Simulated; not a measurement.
## Geometry relaxation of Ge

System: Ge (1 atom in the cell).
Method: DFT PBE, scalar-relativistic, plane waves, PAW, no spin polarisation.

The structure was made by a generator, so it may or may not be a known phase.

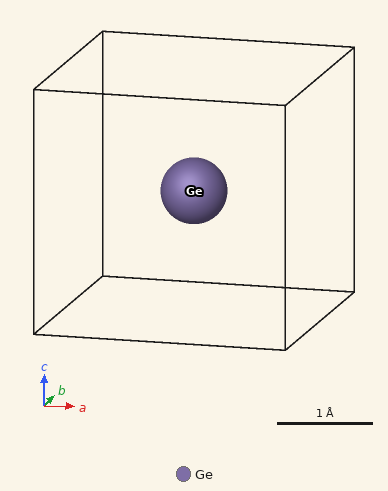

**Figure 1.** The input geometry (ball-and-stick view of the cell of the calculation, seen slightly off an axis). An atom can appear more than once, as a periodic image.

Results in brief:

- outcome: converged
- space group (tolerance 0.01 Å): P4/mmm (123) → Pm-3m (221)
- electrons treated: 14
- free energy: −4294.7375 eV
- Fermi energy: 9.977 eV
- gap on the k-point mesh: none (metallic)
- pressure: 0.00 GPa
- final volume: 19.92 Å³
- largest force (length of the vector) at the end: under 0.001 eV/Å
- final cell: a = 2.711 Å, b = 2.711 Å, c = 2.711 Å, α = 90.00°, β = 90.00°, γ = 90.00°
- hardware: 1 thread of Arm Neoverse N1, 60 GiB of memory available, shared host
- wall time: 90 s
- peak memory: 0.46 GiB

Input:
```yaml
crystal:
  lattice:
    - [2.7474861274, 0.0, 0.0]
    - [0.0, 2.7474861274, 0.0]
    - [0.0, 0.0, 2.6486069173]
  atoms:
    - { symbol: Ge, position: [0.5, 0.5, 0.5] }
basis:
  ecutwfc: 420
kpoints:
  mp_grid: { grid: [20, 20, 20] }
hamiltonian:
  xc: pbe
scf:
  occupations: { method: gaussian, width: 0.1 }
output:
  forces: true
  stress: true
  eigenvalues: true
  write_density: true
  write_potential: true
  elf: true
  volumetric_format: npy
relax:
  adjacent_minimum: "off"
  f_tol: 0.01
  max_steps: 80
  cell: { stress_tol: 0.05 }
```

Launched with:
```bash
dft run input.yaml --threads 1 --pin off --max-ram 2560MiB --backend cpu --events-out ev --progress --plain --runs-dir out
```

Log:
```
Engine: dft, aarch64-unknown-linux-gnu
Pseudopotentials: kind: paw
Pseudopotential: Ge, paw, valence charge 14, recommended cutoff 420 eV (normal), Ge.paw
Functional definition: PBE
  parameter kappa = 0.804
  parameter beta = 0.06672455060314922
  exchange = pbe_x(kappa = kappa, mu = beta*pi^2/3)
  correlation = pbe_c(beta = beta)
Crystal: 1 atoms, lattice volume = 19.993 Å³
Basis set: ecut = 420 eV, 397 PW (Γ), exchange–correlation on 40×40×36 points (8 copies of the dense FFT grid, shifted against one another)
Bands: 11, of which v1, the nominal top of the filled ones, is band 7 counted from 1 (6 counted from 0)
Symmetry: 16 space group operations
Space group: P4/mmm (ITA 123), of the structure as read, at distance tolerance 2.7e-5 Å
k-points: 726 of 8000
Non-local potential: Ge, projectors of the file, l = 0: 2, l = 1: 2, l = 2: 3, l = 3: 1
PAW form: soft (Blöchl's): semilocal exchange-correlation on the pseudo side does not see the compensation charge
PAW one-centre angular grid: Ge, 590 points (default); XC on 64 Gauss nodes
Initial density: superposition of atomic densities (neutral atoms: chi_scale 0, normalization atom), corrected by the library's trained network
Initial wavefunctions: pseudopotential atomic-orbital guess
Functional: x = pbe(κ = 0.804, μ = 0.2195149727645171), c = pbe(β = 0.06672455060314922)
SCF iter   1: F=—  HF=-4294.732369 eV  |F-HF|=—  |Δ(HF+E_count)|=         —  Δρ=1.15e-3  dr2=1.83e-4  ethr=1.77e-3  ⟨swp⟩=5.1  Hψ=46146  notcnv=0
preconditioner: auto → none  [metal: Δε(μ)=0.007 eV  Ē_g=27.134 eV  σ=0.100 eV  W_gap=0.04  n_scr=6 (ndim 8)  ℏωp=31.1 eV  f_vac=0.000  D(μ)=0.53/eV (n_scr^D=0)  sad-step TF]
SCF iter   2: F=—  HF=-4294.732262 eV  |F-HF|=—  |Δ(HF+E_count)|=   1.07e-4  Δρ=8.42e-4  dr2=1.01e-4  ethr=1.30e-6  ⟨swp⟩=2.0  Hψ=17928  notcnv=0
SCF iter   3: F=—  HF=-4294.732324 eV  |F-HF|=—  |Δ(HF+E_count)|=   6.20e-5  Δρ=2.87e-4  dr2=1.20e-5  ethr=7.24e-7  ⟨swp⟩=2.3  Hψ=12382  notcnv=0
SCF iter   4: F=—  HF=-4294.732358 eV  |F-HF|=—  |Δ(HF+E_count)|=   3.39e-5  Δρ=8.33e-5  dr2=7.60e-7  ethr=8.59e-8  ⟨swp⟩=2.1  Hψ=9687  notcnv=0
iter 5 did not close the SCF: its close was put off for the readings that it lacked (scf_convergence_deferred on its scf_iter line)
SCF iter   5: F=-4294.732357 eV  HF=-4294.732357 eV  |F-HF|=1.30e-7  |Δ(HF+E_count)|=   7.47e-7  Δρ=2.78e-5  dr2=7.30e-8  ethr=5.43e-9  ⟨swp⟩=2.0  Hψ=12210  notcnv=0
SCF iter   6: F=-4294.732357 eV  HF=-4294.732357 eV  |F-HF|=1.94e-8  |Δ(HF+E_count)|=   3.96e-8  Δρ=7.65e-6  dr2=6.56e-9  ethr=5.22e-10  ⟨swp⟩=5.3  Hψ=41681  notcnv=0
SCF 1 converged in 6 iterations: F = -4294.732357 eV  dr2 = 6.56e-9
  greatest PAW one-centre occupation: 0.998 electrons in one spin orbital (limit 2), on the Ge atom at site 0 (counted from 0), in its partial waves of l = 2
relax step   1: F+E_penalty+E_count = -4294.73235685 eV  Δ(F+E_penalty+E_count) = +0.000e0 eV  max|allowed force component| = 0.000e0 eV/Å  Δτ_max = 0.0000 Å  P = -0.056 GPa  Ω = 19.993 Å³  (6 SCF iters, dr2 threshold 1.00e-7 eV, accepted)
Crystal: 1 atoms, lattice volume = 19.902 Å³
Basis set: ecut = 420 eV, 389 PW (Γ), exchange–correlation on 40×40×36 points (8 copies of the dense FFT grid, shifted against one another)
Initial density: handed on by an earlier stage of this run
Initial wavefunctions: those handed on with the density
iter 1 solved again at ethr=2.05e-6 eV; its pass at ethr=3.10e-3 eV (dr2=2.87e-4 eV) is discarded
SCF iter   1: F=—  HF=-4294.735986 eV  |F-HF|=—  |Δ(HF+E_count)|=         —  Δρ=1.03e-3  dr2=2.66e-4  ethr=2.05e-6  ⟨swp⟩=1.8  Hψ=60182  notcnv=0
preconditioner: auto → none  [metal: Δε(μ)=0.007 eV  Ē_g=27.147 eV  σ=0.100 eV  W_gap=0.04  n_scr=6 (ndim 8)  ℏωp=31.1 eV  f_vac=0.000  D(μ)=0.52/eV (n_scr^D=0)]
SCF iter   2: F=—  HF=-4294.735905 eV  |F-HF|=—  |Δ(HF+E_count)|=   8.12e-5  Δρ=3.34e-4  dr2=2.44e-5  ethr=1.90e-6  ⟨swp⟩=1.2  Hψ=8193  notcnv=0
SCF iter   3: F=—  HF=-4294.735918 eV  |F-HF|=—  |Δ(HF+E_count)|=   1.34e-5  Δρ=4.42e-5  dr2=2.30e-7  ethr=1.75e-7  ⟨swp⟩=1.5  Hψ=8507  notcnv=0
SCF iter   4: F=-4294.735918 eV  HF=-4294.735918 eV  |F-HF|=8.46e-8  |Δ(HF+E_count)|=   1.92e-7  Δρ=1.67e-5  dr2=2.91e-8  ethr=7.14e-10  ⟨swp⟩=8.0  Hψ=53989  notcnv=0
SCF 2 converged in 4 iterations: F = -4294.735918 eV  dr2 = 2.91e-8
relax step   2: F+E_penalty+E_count = -4294.73591815 eV  Δ(F+E_penalty+E_count) = -3.561e-3 eV  max|allowed force component| = 0.000e0 eV/Å  Δτ_max = 0.0000 Å  P = +0.131 GPa  Ω = 19.902 Å³  energy of the carried Pulay correction = +1.815e-5 eV  (4 SCF iters, dr2 threshold 1.00e-7 eV, accepted)
Crystal: 1 atoms, lattice volume = 20.001 Å³
iter 1 solved again at ethr=4.34e-6 eV; its pass at ethr=3.10e-3 eV (dr2=6.08e-4 eV) is discarded
SCF iter   1: F=—  HF=-4294.737551 eV  |F-HF|=—  |Δ(HF+E_count)|=         —  Δρ=1.45e-3  dr2=5.51e-4  ethr=4.34e-6  ⟨swp⟩=1.9  Hψ=60998  notcnv=0
preconditioner: auto → none  [metal: Δε(μ)=0.010 eV  Ē_g=27.117 eV  σ=0.100 eV  W_gap=0.06  n_scr=6 (ndim 8)  ℏωp=31.1 eV  f_vac=0.000  D(μ)=0.51/eV (n_scr^D=0)]
SCF iter   2: F=—  HF=-4294.737377 eV  |F-HF|=—  |Δ(HF+E_count)|=   1.74e-4  Δρ=4.72e-4  dr2=5.11e-5  ethr=3.94e-6  ⟨swp⟩=1.2  Hψ=8200  notcnv=0
SCF iter   3: F=—  HF=-4294.737376 eV  |F-HF|=—  |Δ(HF+E_count)|=   1.22e-6  Δρ=5.74e-5  dr2=3.49e-7  ethr=3.65e-7  ⟨swp⟩=1.7  Hψ=8670  notcnv=0
SCF iter   4: F=-4294.737376 eV  HF=-4294.737376 eV  |F-HF|=1.01e-8  |Δ(HF+E_count)|=   3.16e-7  Δρ=7.04e-6  dr2=6.89e-9  ethr=7.14e-10  ⟨swp⟩=8.1  Hψ=53453  notcnv=0
SCF 3 converged in 4 iterations: F = -4294.737376 eV  dr2 = 6.89e-9
relax step   3: F+E_penalty+E_count = -4294.73737646 eV  Δ(F+E_penalty+E_count) = -1.458e-3 eV  max|allowed force component| = 0.000e0 eV/Å  Δτ_max = 0.0000 Å  P = -0.260 GPa  Ω = 20.001 Å³  energy of the carried Pulay correction = +4.320e-6 eV  (4 SCF iters, dr2 threshold 1.00e-7 eV, accepted)
Crystal: 1 atoms, lattice volume = 19.925 Å³
iter 1 solved again at ethr=6.58e-8 eV; its pass at ethr=3.10e-3 eV (dr2=9.21e-6 eV) is discarded
SCF iter   1: F=—  HF=-4294.737488 eV  |F-HF|=—  |Δ(HF+E_count)|=         —  Δρ=2.21e-4  dr2=1.15e-5  ethr=6.58e-8  ⟨swp⟩=2.0  Hψ=57921  notcnv=0
preconditioner: auto → none  [metal: Δε(μ)=0.035 eV  Ē_g=27.138 eV  σ=0.100 eV  W_gap=0.20  n_scr=6 (ndim 8)  ℏωp=31.1 eV  f_vac=0.000  D(μ)=0.50/eV (n_scr^D=0)]
SCF iter   2: F=—  HF=-4294.737498 eV  |F-HF|=—  |Δ(HF+E_count)|=   9.98e-6  Δρ=8.32e-5  dr2=1.27e-6  ethr=6.58e-8  ⟨swp⟩=1.8  Hψ=8758  notcnv=0
SCF iter   3: F=-4294.737498 eV  HF=-4294.737498 eV  |F-HF|=8.50e-9  |Δ(HF+E_count)|=   1.22e-8  Δρ=1.41e-5  dr2=2.59e-8  ethr=7.14e-10  ⟨swp⟩=5.8  Hψ=41228  notcnv=0
SCF 4 converged in 3 iterations: F = -4294.737498 eV  dr2 = 2.59e-8
relax step   4: F+E_penalty+E_count = -4294.73749778 eV  Δ(F+E_penalty+E_count) = -1.213e-4 eV  max|allowed force component| = 0.000e0 eV/Å  Δτ_max = 0.0000 Å  P = -0.005 GPa  Ω = 19.925 Å³  energy of the carried Pulay correction = +1.700e-5 eV  (3 SCF iters, dr2 threshold 1.00e-7 eV, accepted)
Basis set: ecut = 420 eV, 389 PW (Γ), exchange–correlation on 40×40×40 points (8 copies of the dense FFT grid, shifted against one another)
Initial wavefunctions: pseudopotential atomic-orbital guess (no wavefunctions were taken with the density)
iter 1 solved again at ethr=4.27e-8 eV; its pass at ethr=3.10e-3 eV (dr2=5.98e-6 eV) is discarded
SCF iter   1: F=—  HF=-4294.736621 eV  |F-HF|=—  |Δ(HF+E_count)|=         —  Δρ=8.37e-4  dr2=2.99e-6  ethr=4.27e-8  ⟨swp⟩=2.9  Hψ=64251  notcnv=0
preconditioner: auto → none  [metal: Δε(μ)=0.036 eV  Ē_g=27.139 eV  σ=0.100 eV  W_gap=0.20  n_scr=6 (ndim 8)  ℏωp=31.1 eV  f_vac=0.000  D(μ)=0.50/eV (n_scr^D=0)]
SCF iter   2: F=—  HF=-4294.737280 eV  |F-HF|=—  |Δ(HF+E_count)|=   6.59e-4  Δρ=4.18e-4  dr2=7.35e-7  ethr=2.14e-8  ⟨swp⟩=1.6  Hψ=8416  notcnv=0
SCF iter   3: F=—  HF=-4294.737484 eV  |F-HF|=—  |Δ(HF+E_count)|=   2.05e-4  Δρ=1.09e-5  dr2=7.61e-9  ethr=5.25e-9  ⟨swp⟩=1.0  Hψ=7986  notcnv=0
SCF iter   4: F=—  HF=-4294.737484 eV  |F-HF|=—  |Δ(HF+E_count)|=   9.68e-8  Δρ=1.60e-6  dr2=2.65e-10  ethr=5.43e-11  ⟨swp⟩=2.0  Hψ=13086  notcnv=0
SCF iter   5: F=—  HF=-4294.737484 eV  |F-HF|=—  |Δ(HF+E_count)|=  5.67e-10  Δρ=4.70e-7  dr2=6.13e-11  ethr=1.90e-12  ⟨swp⟩=2.0  Hψ=12172  notcnv=0
SCF iter   6: F=-4294.737484 eV  HF=-4294.737484 eV  |F-HF|=0.00e0  |Δ(HF+E_count)|=  4.55e-12  Δρ=5.50e-8  dr2=5.54e-13  ethr=1.00e-12  ⟨swp⟩=4.0  Hψ=30594  notcnv=0
SCF 5 converged in 6 iterations: F = -4294.737484 eV  dr2 = 5.54e-13
relax step   5: F+E_penalty+E_count = -4294.73748448 eV  Δ(F+E_penalty+E_count) = +1.330e-5 eV  max|allowed force component| = 0.000e0 eV/Å  Δτ_max = 0.0000 Å  P = -0.004 GPa  Ω = 19.925 Å³  stress off target by 5.70e-3 GPa  SCF on the basis re-selected at this cell (its energy is not comparable with the rows above)  (6 SCF iters)
```

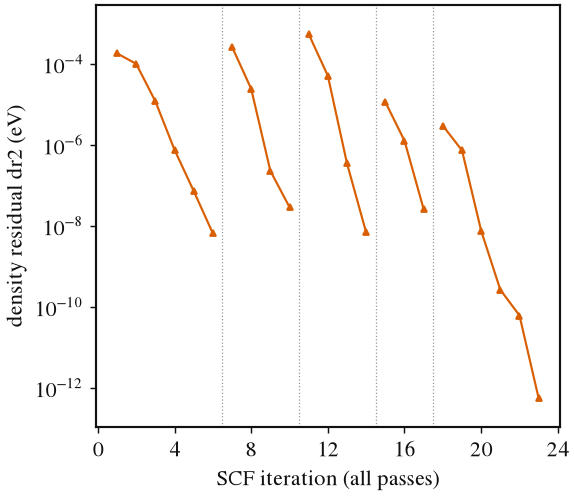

**Figure 2.** Convergence of the self-consistent field: density residual dr2 against the SCF iteration. The dotted lines part the SCF passes of the relaxation: geometry steps, rejected trials and re-solves on a re-selected basis. The 5 passes take 3 to 6 iterations each, 23 in all.

```
basis re-selected at this cell: Δ(F+E_penalty+E_count) = +1.330e-5 eV, ΔP = +0.001 GPa vs the last step (what re-selecting the basis moved, of the pressure what is left beyond the Pulay correction that the steps carried, after the strain that the cell walked since its last selection, with what the two solves' SCF thresholds leave and, on support functions, any second-order correction that the steps lacked; it is no measure of the basis error at this ecutwfc). The dense FFT grid was sized anew with the basis: this SCF ran on 20×20×20 points, the steps before it on 20×20×18, so part of this shift can come from that change (see relax.cell in the input reference). This SCF's stress stands 5.70e-3 GPa from its target on what of the cell is left free (relax.cell.stress_tol is 5.00e-2 GPa) and its largest allowed force component is 0.00e0 eV/Å (relax.f_tol is 1.00e-2 eV/Å): within both
SCF converged after 6 iterations
Free energy (F): -4294.737484 eV
Harris-Foulkes:  -4294.737484 eV  (|F-HF|=0.00e0)
Internal energy: -4294.734981 eV  (E = F + TS)
E sigma→0 (E₀):  -4294.736233 eV
Entropy (-TS):   -0.002503 eV (-2.503 meV/atom)
Fermi energy:    9.977362 eV
--- Per-component energies (eV) ---
  E_band       = -125.769846
  E_kinetic    = 110.411660
  E_local      = -2223.732664  (includes V_loc(G=0)·N_el)
  E_nonlocal   = 416.383316
  E_hartree    = 972.218115
  E_xc         = -75.427170
  E_vxc        = -64.364401  (∫ρ·V_xc dr)
  E_paw        = -2017.689478  (= ΣΔE_a)
  E_vpaw       = -308.904258  (= ΣTr[D̂ρ^β])
  E_aug_tail   = 0.000299  (compensation charges beyond the density's cutoff)
  E_ewald      = -1476.899060
  E_smearing   = -0.002503  (= −TS)
  E_closure    = 0.000000  (closes the sum)
  Σ components = -4294.737484   (vs F -4294.737484, Δ=0.00e0)
--- Forces (eV/Å), atoms counted from 1 ---
  atom   1  Ge     0.00000000    -0.00000000     0.00000000
  max |Σ_I F_I| component: 3.16e-30 eV/Å
--- Stress (GPa, compression-positive) ---
       -0.005700       0.000000       0.000000
        0.000000      -0.005700       0.000000
        0.000000       0.000000      -0.000829
  P = ⅓ Tr σ = -0.0041 GPa (-0.041 kbar)
--- Band table (eV; the first three rows and the last of 726) ---
  k-point 0: bands = ["-14.6642", "-14.6641", "-14.4219", "-14.4218", "-14.4218", "-2.7326", "16.5761", "16.5761", "16.5778", "19.9631", "19.9640"]
  k-point 1: bands = ["-14.6638", "-14.6595", "-14.4234", "-14.4234", "-14.4217", "-2.6837", "15.7693", "16.6230", "16.6230", "20.0064", "20.6083"]
  k-point 2: bands = ["-14.6629", "-14.6459", "-14.4279", "-14.4279", "-14.4214", "-2.5374", "14.2433", "16.7627", "16.7627", "20.1359", "21.3986"]
  k-point 725: bands = ["-14.5628", "-14.5628", "-14.5628", "-14.3429", "-14.3428", "9.4331", "10.3243", "10.3250", "10.3250", "16.8670", "16.8674"]
--- Relaxed structure (4 steps of the walk, 4 accepted, 1 SCFs on fresh bases) ---
  F+E_penalty+E_count = -4294.73748448 eV   max|allowed force component| = 0.000e0 eV/Å   (the final SCF, on the basis selected at the relaxed cell)
  cell:  # Å, volume = 19.9249 Å³
    - [2.711057439645903, 0.0, 0.0]
    - [0.0, 2.711057439645903, 0.0]
    - [0.0, 0.0, 2.7109303651591254]
  atoms:
    - { symbol: Ge, position: [0.5, 0.5, 0.49999999999999994] }
```

Trajectory as extended XYZ (Å, eV, eV/Å), 5 frames, from step=1 to step=5:
```
1
Lattice="2.7475 0.0000 0.0000 0.0000 2.7475 0.0000 0.0000 0.0000 2.6486" Properties=species:S:1:pos:R:3:forces:R:3 step=1 energy=-4294.73236 pressure_GPa=-0.06
Ge    1.3737    1.3737    1.3243    0.0000   0.0000   0.0000
1
Lattice="2.7281 0.0000 0.0000 0.0000 2.7281 0.0000 0.0000 0.0000 2.6741" Properties=species:S:1:pos:R:3:forces:R:3 step=2 energy=-4294.73592 pressure_GPa=0.13
Ge    1.3640    1.3640    1.3370    0.0000   0.0000   0.0000
1
Lattice="2.7116 0.0000 0.0000 0.0000 2.7116 0.0000 0.0000 0.0000 2.7202" Properties=species:S:1:pos:R:3:forces:R:3 step=3 energy=-4294.73738 pressure_GPa=-0.26
Ge    1.3558    1.3558    1.3601    0.0000   0.0000   0.0000
1
Lattice="2.7111 0.0000 0.0000 0.0000 2.7111 0.0000 0.0000 0.0000 2.7109" Properties=species:S:1:pos:R:3:forces:R:3 step=4 energy=-4294.73750 pressure_GPa=-0.01
Ge    1.3555    1.3555    1.3555    0.0000   0.0000   0.0000
1
Lattice="2.7111 0.0000 0.0000 0.0000 2.7111 0.0000 0.0000 0.0000 2.7109" Properties=species:S:1:pos:R:3:forces:R:3 step=5 energy=-4294.73748 pressure_GPa=-0.00
Ge    1.3555    1.3555    1.3555    0.0000   0.0000   0.0000
```

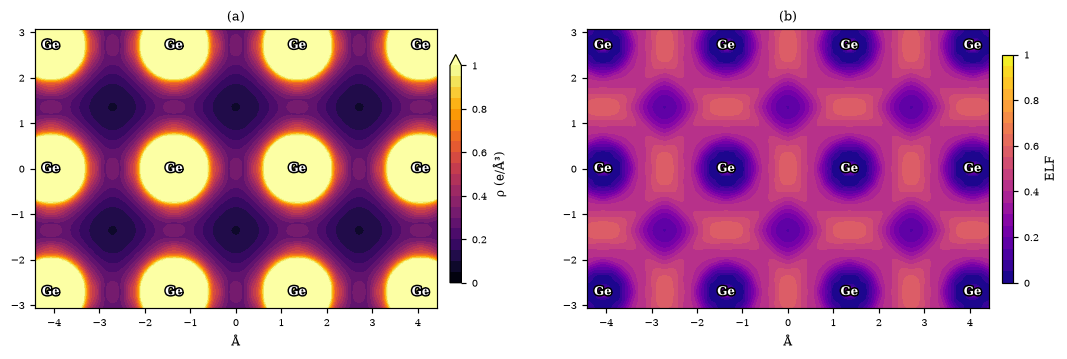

**Figure 3.** (a) valence charge density (pseudo); (b) electron localisation function on the (100) plane of the conventional cell. Atoms in the plane: Ge. Ge–Ge (2.71 Å): ρ is about 0.34 e/Å³ halfway, with its minimum of 0.29 e/Å³ about 1.5 Å from Ge; the ELF is about 0.60 at the midpoint, as expected for metallic bonding. Away from the nuclei the density in this plane falls to 0.1 e/Å³ at its lowest. The fields are those of the smooth PAW valence density.

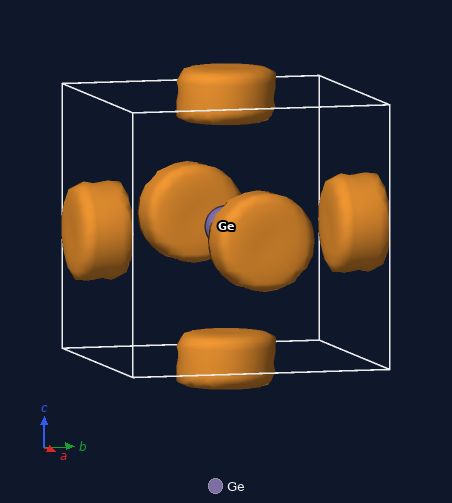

**Figure 4.** Isosurface of the electron localisation function at 0.5 (orange), seen slightly off an axis. Only the valence region is drawn (cores and ρ < 0.01 e/Å³ removed). Sticks mark near contacts. The outline is the cell set on symmetry axes.
